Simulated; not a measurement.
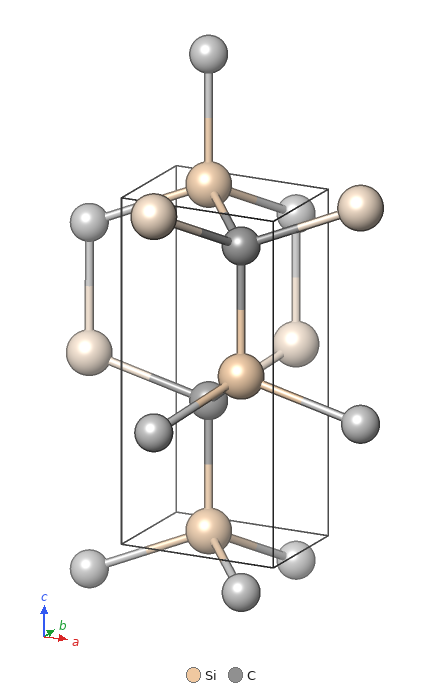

Ball-and-stick representation of a periodic structure, projected slightly off an axis. Thin lines show the unit cell, with boundary atoms drawn in all their periodic places. Every bond is drawn to its end, so some atoms lie outside the box, in fainter colours.

SiC, a = 3.091 Å, b = 3.079 Å, c = 5.048 Å, α = 90.00°, β = 90.00°, γ = 120.12°. Strictly the space group is Cmc2_1 (No. 36, within 0.01 Å). It is a distorted form of a primitive hexagonal structure, space group P6_3mc (No. 186) within 0.25 Å: wurtzite. It goes back to a structure type filled with these elements by a generator (whether the compound takes this form wasn't checked). The cell was then strained or its atoms displaced on purpose. It was run through an electronic-structure code as a DFT input.

This one geometry was computed with an electronic-structure code (DFT, plane waves, PAW) at three levels of theory: r2SCAN, PBE and HSE06. It was relaxed with r2SCAN and then strained.

### Which level gives the highest pressure at this volume, and what does that say about its equilibrium volume?

Highest: PBE (2.4 GPa), which points to the largest equilibrium volume. Lowest, with the smallest volume: HSE06 (-2.3 GPa). Levels within 0.5 GPa of each other can't be told apart.

### How does the band gap change with the level of theory?

PBE: a gap of 2.28 eV, indirect; r2SCAN: a gap of 2.66 eV, indirect; HSE06: a gap of 3.16 eV, indirect.

### Collect the results in a table.

| level | cutoff (eV) | k-mesh of the run's cell | gap (eV) | pressure (GPa) |
| --- | --- | --- | --- | --- |
| r2SCAN | 500 | 12×12×6 | 2.66 | -1.1 |
| PBE | 420 | 12×12×6 | 2.28 | 2.4 |
| HSE06 | 420 | 6×6×4 | 3.16 | -2.3 |

Gaps are taken on the k-mesh or band path of each run.

Wall time of the runs with 4 atoms in the input: PBE single point, 6.5 s; r2SCAN single point, 14 s; HSE06 single point, 45 s. They ran on 2 threads of Arm Neoverse V1. Launch command: `dft run input.yaml --threads 2 --pin off --max-ram 2211MiB --backend cpu --events-out ev --progress --plain --runs-dir out`. This isn't a like-for-like benchmark. The hosts were shared, and the program was a development build.
